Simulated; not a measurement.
# Single-point calculation of Al3N

System: Al3N (8 atoms in the cell).
Method: DFT, PBE, dispersion d4, plane waves, PAW, no spin polarisation.

The structure was made by swapping elements on the sites of another compound; it need not be a known phase. Figures and captions count atoms from 1; the log counts them from 0 in places.

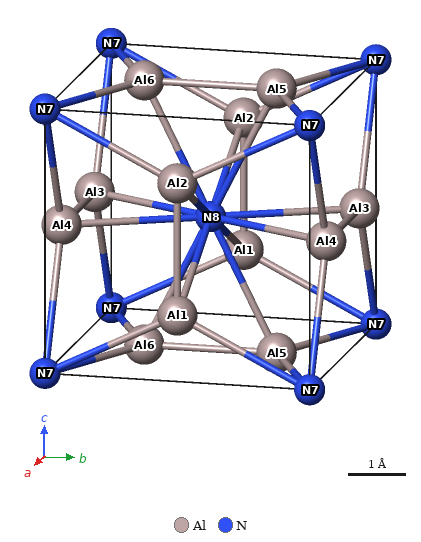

**Figure 1.** The structure as given in the input (ball-and-stick view of the cell of the calculation, seen slightly off an axis; atoms are numbered from 1 in the order of the input).

Key numbers:

| quantity | value |
| --- | --- |
| outcome | converged |
| space group (tolerance 0.01 Å) | Pm-3n (223) |
| electrons treated | 28 |
| free energy | −3989.1914 eV |
| Fermi energy | 8.225 eV |
| gap on the k-point mesh | none (metallic) |
| pressure | −5.10 GPa |
| largest force (length of the vector) | under 0.001 eV/Å |
| hardware | 1 thread of Intel Xeon (Granite Rapids), 192 GiB of memory available, shared host |
| wall time | 24 s |
| peak memory | 0.76 GiB |

Remarks:

Settings noted for this run: crystal.symmetry set to {"detect": false}; hamiltonian.dispersion set to d4. The cell is under a tension of 5.1 GPa at this level, so it is not at its volume of zero pressure.

Input file:
```yaml
crystal:
  lattice:
    - [4.7993906345, 0.0, 0.0]
    - [0.0, 4.7993906345, 0.0]
    - [0.0, 0.0, 4.7993906345]
  atoms:
    - { symbol: Al, position: [0.0, 0.5, 0.25] }
    - { symbol: Al, position: [0.0, 0.5, 0.75] }
    - { symbol: Al, position: [0.25, 0.0, 0.5] }
    - { symbol: Al, position: [0.75, 0.0, 0.5] }
    - { symbol: Al, position: [0.5, 0.75, 0.0] }
    - { symbol: Al, position: [0.5, 0.25, 0.0] }
    - { symbol: "N", position: [0.0, 0.0, 0.0] }
    - { symbol: "N", position: [0.5, 0.5, 0.5] }
  symmetry: { detect: false }
basis:
  ecutwfc: 420
kpoints:
  mp_grid: { grid: [8, 8, 8] }
hamiltonian:
  xc: pbe
  dispersion: d4
scf:
  occupations: { method: gaussian, width: 0.1 }
output:
  forces: true
  eigenvalues: true
  stress: true
```

Launched with:
```bash
dft run input.yaml --threads 1 --pin off --max-ram 2560MiB --backend cpu --events-out ev --progress --plain --runs-dir out
```

Log:
```
Engine: dft, x86_64-unknown-linux-gnu
Pseudopotentials: kind: paw
Pseudopotential: Al, paw, valence charge 3, recommended cutoff 420 eV (normal), Al.paw
Pseudopotential: N, paw, valence charge 5, recommended cutoff 420 eV (normal), N.paw
Functional definition: PBE
  parameter kappa = 0.804
  parameter beta = 0.06672455060314922
  exchange = pbe_x(kappa = kappa, mu = beta*pi^2/3)
  correlation = pbe_c(beta = beta)
Crystal: 8 atoms, lattice volume = 110.550 Å³
Basis set: ecut = 420 eV, 2109 PW (Γ), exchange–correlation on 72×72×72 points (8 copies of the dense FFT grid, shifted against one another)
Bands: 22, of which v1, the nominal top of the filled ones, is band 14 counted from 1 (13 counted from 0)
Symmetry: 1 space group operations
k-points: 260 of 512 (time reversal used)
Non-local potential: Al, projectors of the file, l = 0: 2, l = 1: 2, l = 2: 1
Non-local potential: N, projectors of the file, l = 0: 2, l = 1: 2, l = 2: 1
PAW form: soft (Blöchl's): semilocal exchange-correlation on the pseudo side does not see the compensation charge
PAW one-centre angular grid: Al, 110 points (default); XC on 64 Gauss nodes
PAW one-centre angular grid: N, 110 points (default); XC on 64 Gauss nodes
Initial density: superposition of atomic densities (neutral atoms: chi_scale 0, normalization atom), corrected by the library's trained network
Initial wavefunctions: pseudopotential atomic-orbital guess
Functional: x = pbe(κ = 0.804, μ = 0.2195149727645171), c = pbe(β = 0.06672455060314922)
SCF iter   1: F=—  HF=-3989.196714 eV  |F-HF|=—  |Δ(HF+E_count)|=         —  Δρ=5.37e-3  dr2=4.15e-2  ethr=1.77e-3  ⟨swp⟩=6.3  Hψ=30539  notcnv=0
preconditioner: auto → Kerker (q_TF=auto, 2.170 Å⁻¹)  [metal: Δε(μ)=0.017 eV  Ē_g=7.853 eV  σ=0.100 eV  W_gap=0.09  n_scr=18 (ndim 8)  ℏωp=18.7 eV  f_vac=0.000  D(μ)=3.00/eV (n_scr^D=18)]
SCF iter   2: F=—  HF=-3989.192727 eV  |F-HF|=—  |Δ(HF+E_count)|=   3.99e-3  Δρ=2.82e-3  dr2=1.15e-2  ethr=1.48e-4  ⟨swp⟩=1.0  Hψ=7800  notcnv=0
SCF iter   3: F=—  HF=-3989.191400 eV  |F-HF|=—  |Δ(HF+E_count)|=   1.33e-3  Δρ=2.98e-4  dr2=7.89e-5  ethr=4.09e-5  ⟨swp⟩=2.2  Hψ=7054  notcnv=0
SCF iter   4: F=—  HF=-3989.191430 eV  |F-HF|=—  |Δ(HF+E_count)|=   2.96e-5  Δρ=8.70e-5  dr2=1.10e-5  ethr=2.82e-7  ⟨swp⟩=2.7  Hψ=8705  notcnv=0
SCF iter   5: F=—  HF=-3989.191428 eV  |F-HF|=—  |Δ(HF+E_count)|=   2.08e-6  Δρ=1.07e-5  dr2=1.45e-7  ethr=3.91e-8  ⟨swp⟩=2.3  Hψ=7687  notcnv=0
SCF iter   6: F=-3989.191428 eV  HF=-3989.191428 eV  |F-HF|=2.32e-9  |Δ(HF+E_count)|=   1.73e-8  Δρ=1.79e-6  dr2=3.85e-9  ethr=3.57e-10  ⟨swp⟩=6.8  Hψ=20747  notcnv=0
SCF 1 converged in 6 iterations: F = -3989.191428 eV  dr2 = 3.85e-9
  greatest PAW one-centre occupation: 0.834 electrons in one spin orbital (limit 2), on the N atom at site 7 (counted from 0), in its partial waves of l = 0
```

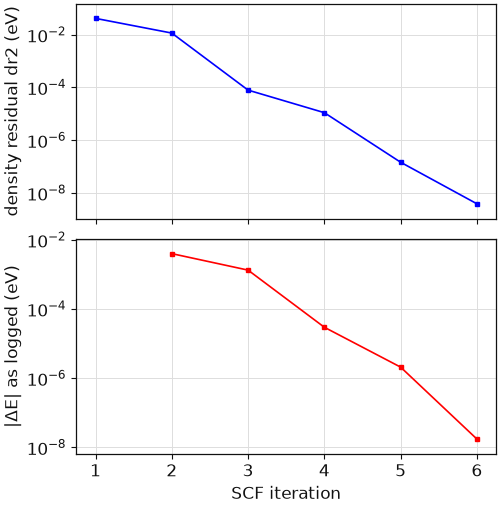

**Figure 2.** Convergence of the self-consistent field: density residual dr2 and size of the energy change against the SCF iteration. The residual falls at every step.

```
SCF converged after 6 iterations
Free energy (F): -3989.191428 eV
Harris-Foulkes:  -3989.191428 eV  (|F-HF|=2.32e-9)
Internal energy: -3989.175821 eV  (E = F + TS)
E sigma→0 (E₀):  -3989.183624 eV
Entropy (-TS):   -0.015607 eV (-1.951 meV/atom)
Fermi energy:    8.225459 eV
--- Per-component energies (eV) ---
  E_band       = 79.081315
  E_kinetic    = 383.712537
  E_local      = -401.348420  (includes V_loc(G=0)·N_el)
  E_nonlocal   = 156.112105
  E_hartree    = 160.149601
  E_xc         = -355.957958
  E_vxc        = -322.908989  (∫ρ·V_xc dr)
  E_paw        = -3055.619631  (= ΣΔE_a)
  E_vpaw       = -56.786543  (= ΣTr[D̂ρ^β])
  E_aug_tail   = 0.000149  (compensation charges beyond the density's cutoff)
  E_ewald      = -873.668005
  E_disp       = -2.556198  (pairwise vdW)
  E_smearing   = -0.015607  (= −TS)
  E_closure    = 0.000000  (closes the sum)
  Σ components = -3989.191428   (vs F -3989.191428, Δ=0.00e0)
--- Forces (eV/Å), atoms counted from 1 ---
  atom   1  Al    -0.00000001    -0.00000002     0.00000006
  atom   2  Al    -0.00000000    -0.00000002    -0.00000006
  atom   3  Al     0.00000000     0.00000002     0.00000000
  atom   4  Al     0.00000000     0.00000001    -0.00000000
  atom   5  Al     0.00000001    -0.00000001     0.00000000
  atom   6  Al     0.00000000     0.00000002     0.00000000
  atom   7  N      0.00000000    -0.00000002     0.00000001
  atom   8  N      0.00000001     0.00000001     0.00000001
  max |Σ_I F_I| component: 2.21e-8 eV/Å
--- Stress (GPa, compression-positive) ---
       -5.096409       0.000000      -0.000000
        0.000000      -5.096409      -0.000000
       -0.000000      -0.000000      -5.096410
  P = ⅓ Tr σ = -5.0964 GPa (-50.964 kbar)
--- Band table (eV; the first three rows and the last of 260) ---
  k-point 0: bands = ["-6.2728", "-5.1170", "0.5715", "2.3580", "2.3580", "2.3580", "2.6233", "2.6233", "5.2762", "5.2762", "5.2762", "8.0064", "8.0064", "8.9604", "8.9604", "8.9604", "9.5659", "9.6862", "9.6862", "9.6862", "10.8421", "10.8421"]
  k-point 1: bands = ["-6.2207", "-5.1430", "0.4910", "1.4344", "2.4397", "2.4397", "2.7170", "3.7603", "5.1466", "5.1466", "5.3172", "7.1859", "8.2571", "8.4963", "8.4963", "8.6775", "9.7793", "9.9010", "9.9010", "10.3108", "11.2818", "11.2818"]
  k-point 2: bands = ["-6.0727", "-5.2289", "0.2976", "0.6653", "2.6816", "2.6816", "2.9977", "4.7603", "4.7603", "5.0318", "5.4759", "6.2354", "7.9192", "8.0874", "8.0874", "8.8833", "9.7426", "9.7426", "10.0583", "11.5685", "12.3901", "12.4197"]
  k-point 259: bands = ["-5.3139", "-5.3139", "0.9983", "0.9983", "0.9983", "0.9983", "0.9983", "0.9983", "8.0264", "8.0264", "8.0500", "8.0500", "8.0500", "8.0500", "8.0500", "8.0500", "12.6923", "12.6923", "12.6923", "12.6923", "12.6923", "12.6923"]
```
